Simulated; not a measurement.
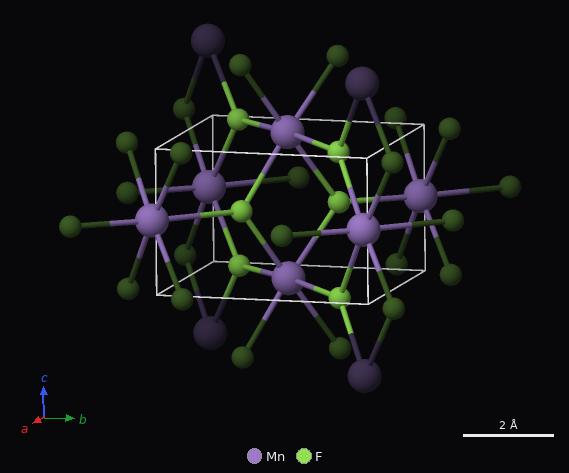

Crystal structure, ball-and-stick style, seen slightly off an axis. The edges of the unit cell are marked. Bonded neighbours in the next cells are drawn too, in fainter colours. Cell: a = 4.90 Å, b = 4.90 Å, c = 3.34 Å, α = 90.07°, β = 88.23°, γ = 90.26°.

Note that this is a known structure type with the cell strained and the atoms shaken on purpose, and that it hasn't been relaxed. The program was used for an electronic-structure calculation on it.

> Characterise what is shown.

Chemical formula MnF₂. Space group: P1, with no symmetry beyond the lattice. It is a distorted form of a primitive tetragonal structure, space group P4_2/mnm (No. 136) within 0.45 Å: rutile. Cell content 2 Mn, 4 F; Z = 2. Mn is linked to six F in a distorted octahedral arrangement at about 2.0 to 2.4 Å. F bonds to three Mn at about 2.0 to 2.4 Å. The bonds build a three-dimensional framework.

Theory: DFT, PAW plane waves, r2SCAN+U, spin-orbit. Numerical settings: plane waves to 500 eV, a 4×4×5 grid in reciprocal space, Fermi-Dirac smearing of 0.1 eV, U_eff = 3.76 eV on Mn d, spinor wavefunctions.

> Which atoms carry magnetic moments in this run, and how do they order?

The state reached is antiferromagnetic. Sizes: Mn 4.4 μB; net moment 0.0 μB in the run's cell of 6 atoms.

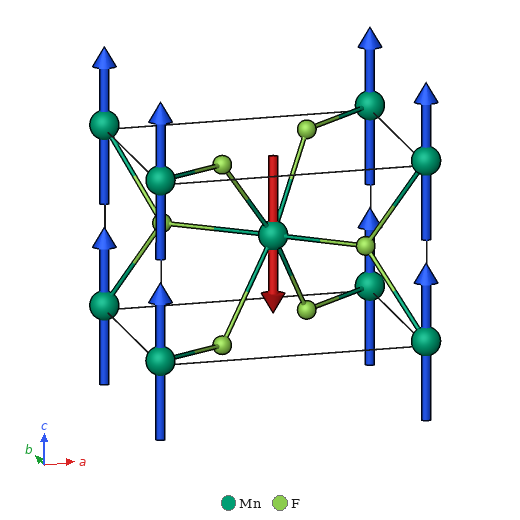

Site moments above 0.25 μB as arrows, small induced ones on non-metal atoms left out (red along the largest or up, blue against, purple across). The run's cell of 6 atoms is drawn, so axes and origin can differ from the first picture.

> How large a gap does the method give, if there is one?

An insulator at this level, with a gap of 4.15 eV on the k-mesh.

> Predict the Bader charges.

Mn +1.67 e; F -0.84 e.

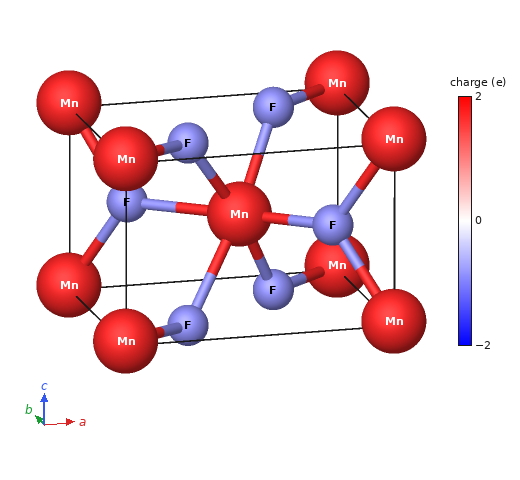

The atoms coloured by those charges. The run's cell of 6 atoms is drawn, so axes and origin can differ from the first picture.

> Are forces and stress small enough to call this relaxed?

No. The largest force is 1.18 eV/Å. The pressure is 1.8 GPa, so the cell would expand. The stress isn't hydrostatic: its largest component is 2.9 GPa in size.

Time and hardware: the run behind this (6 atoms in its input) needed 4.2 min on 2 threads (processor not recorded). The program was a development build.
